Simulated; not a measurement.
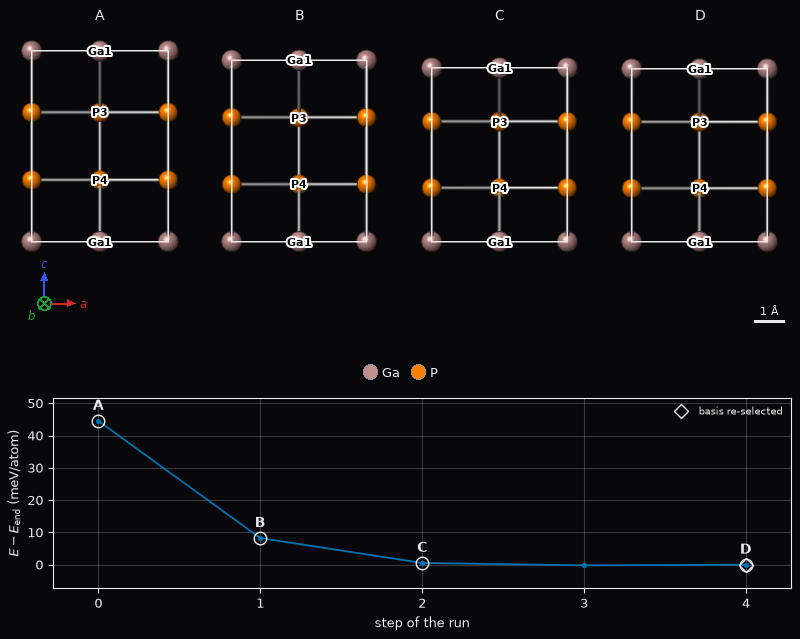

Frames of a relaxation of a crystal of GaP4 (a generated structure, set up in Cmmm) (coarse preliminary run), marked on the history of the run. Style: ball-and-stick. Shown: the conventional cell (2 times the calculation's cell), along the b axis. Lengths and directions refer to the drawn axes.

Theory: DFT PBE, scalar-relativistic, plane waves, PAW. Set-up: plane-wave cutoff 420 eV; k-point mesh 4 × 4 × 4; occupations gaussian; smearing width 0.1 eV; no spin polarisation; cell and atoms relaxed; force threshold 0.04 eV/Å; at most 70 steps.

Describe the path.

After 3 accepted moves (4 points after the start) the energy has fallen by 44.6 meV per atom. The largest force component goes from 0.45 to 0.028 eV/Å. Pressure: −2.89 GPa at the start and 0.07 GPa at the end. The SCF was repeated once at an unchanged geometry on a basis and grid sized afresh for the cell, which shifted the energy by 0.2 meV per atom at most. The largest moves relative to the cell, 0.11 Å, are those of P atoms. Ga stays in place. The volume changes by −9.8 %, with a 4.596 → 4.568 Å (−0.6 %), b 7.111 → 7.126 Å (+0.2 %), c 6.421 → 5.816 Å (−9.4 %). Among the contacts that change: Ga–P 2.950 → 2.816 Å, P–P 2.278 → 2.234 Å, P–P 2.387 → 2.414 Å. Bond angles that change, for instance: P–P–P 148.6° → 142.2°. The space group stays Cmmm (No. 65). Cost: 36 s on 1 thread of Intel(R) Xeon(R) Processor @ 2.50GHz (Skylake/Cascade Lake), with other jobs on the host, peak memory 0.4 GiB. Energy changes below include the shifts from bases selected anew. From step 0 to 1: P atoms move most (0.09 Å), volume −7.7 %, energy −36.3 meV per atom. From step 1 to 2: P atoms move most (0.04 Å), volume −2.7 %, energy −7.7 meV per atom. From step 2 to 4: volume +0.5 %, energy −0.6 meV per atom.

Limits of the set-up: the k-point mesh may be coarse for a cell with partly filled bands.
